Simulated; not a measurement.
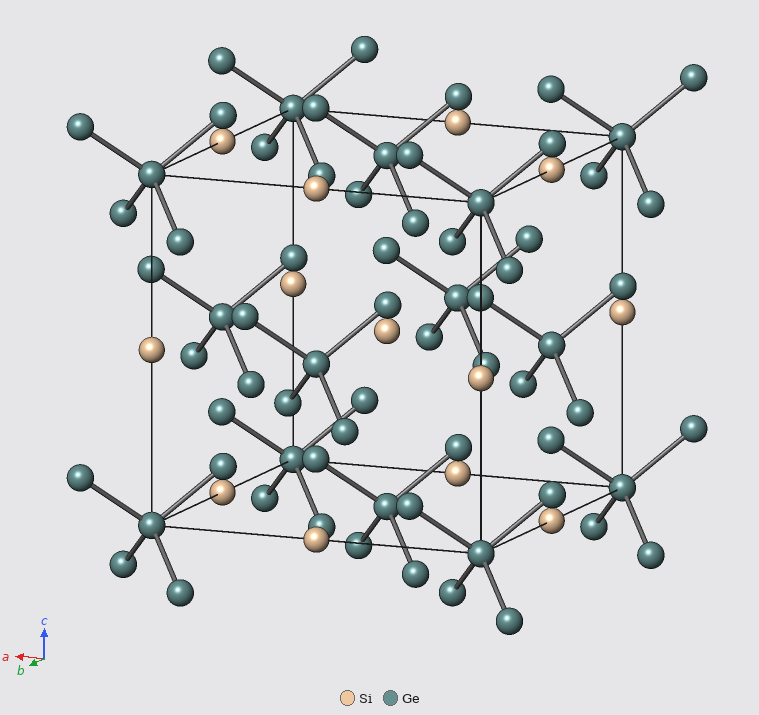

Figure: ball-and-stick view from a general direction. The edges of the conventional unit cell are marked. Finite groups of bonded atoms are drawn whole.

SiGe₅, space group F-43m (No. 216), a = 9.22 Å, b = 9.22 Å, c = 9.22 Å, α = 90.00°, β = 90.00°, γ = 90.00°.

Theory: DFT PBE, scalar-relativistic, plane waves, PAW. Numerical settings: a 420 eV plane-wave basis, k-points about 0.15 Å⁻¹ apart, Gaussian smearing of 0.1 eV, no spin polarisation.

What is the band gap, if any?

No gap: in this calculation bands cross the Fermi level.

Which way would the volume go on relaxing?

The computed pressure is 0.0 GPa, close to zero.

Provenance: a random cell made by a generator, so it need not be a real form of the compound. Earlier steps of the study, as a rule a relaxation of our own, may have changed the cell and positions, so they can lie some per cent off the listed ones. The program was used for an electronic-structure calculation on it.

The PBE single point behind this (6 atoms in its input) took 2.6 min of wall time on one thread of Arm Neoverse V1, with a peak memory of 0.74 GiB. The host was shared with other jobs. The program was a development build.
